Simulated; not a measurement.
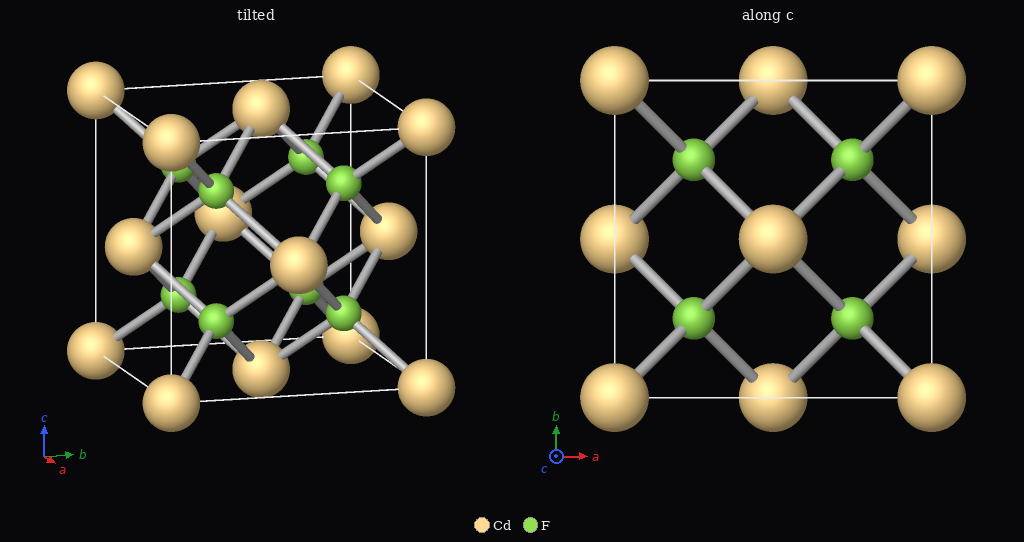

A ball-and-stick rendering, viewed slightly off an axis and along the c axis. Thin lines show the conventional unit cell, with boundary atoms drawn in all their periodic places.

CdF$_{2}$, fluorite (CaF₂ type), space group Fm-3m (No. 225), a = 5.481 Å, b = 5.481 Å, c = 5.481 Å, α = 90.00°, β = 90.00°, γ = 90.00°. It goes back to a structure based on an entry of the Crystallography Open Database. Earlier steps of the study may have refined or changed the cell and positions. A calculation with the program used it as input.

This one geometry was computed with an electronic-structure code (DFT, plane waves, PAW) at four levels of theory: PBE, PBEsol, HSE06 and r2SCAN.

Question: Which level gives the highest pressure at this volume, and what does that say about its equilibrium volume?

Answer: Highest: PBE (0.0 GPa), which points to the largest equilibrium volume. Lowest, with the smallest volume: PBEsol (-5.1 GPa) and r2SCAN (-5.1 GPa). Levels within 0.5 GPa of each other can't be told apart.

Question: How does the band gap change with the level of theory?

Answer: PBEsol: a gap of 2.76 eV, indirect; PBE: a gap of 2.92 eV, indirect; r2SCAN: a gap of 3.60 eV, indirect; HSE06: a gap of 5.00 eV, indirect.

Question: Collect the results in a table.

Answer:
| level | cutoff (eV) | k-mesh of the run's cell | gap (eV) | pressure (GPa) |
| --- | --- | --- | --- | --- |
| PBE | 420 | 8×8×8 | 2.92 | 0.0 |
| PBEsol | 420 | 8×8×8 | 2.76 | -5.1 |
| HSE06 | 420 | 6×6×6 | 5.00 | -3.3 |
| r2SCAN | 500 | 8×8×8 | 3.60 | -5.1 |

Gaps are taken on the k-mesh, the band path or extra points of each run.

Wall times with 3 atoms in the input: PBE single point, 18 s; PBEsol single point, 22 s; r2SCAN single point, 24 s; HSE06 single point, 5 min. They ran on one thread of Intel Xeon Platinum 8375C (Ice Lake). Launch command: `dft run input.yaml --threads 1 --pin off --max-ram 2048MiB --backend cpu --events-out ev --progress --plain --runs-dir out`. Each time covers all that its run computed. The hosts were shared, and the program was a development build.
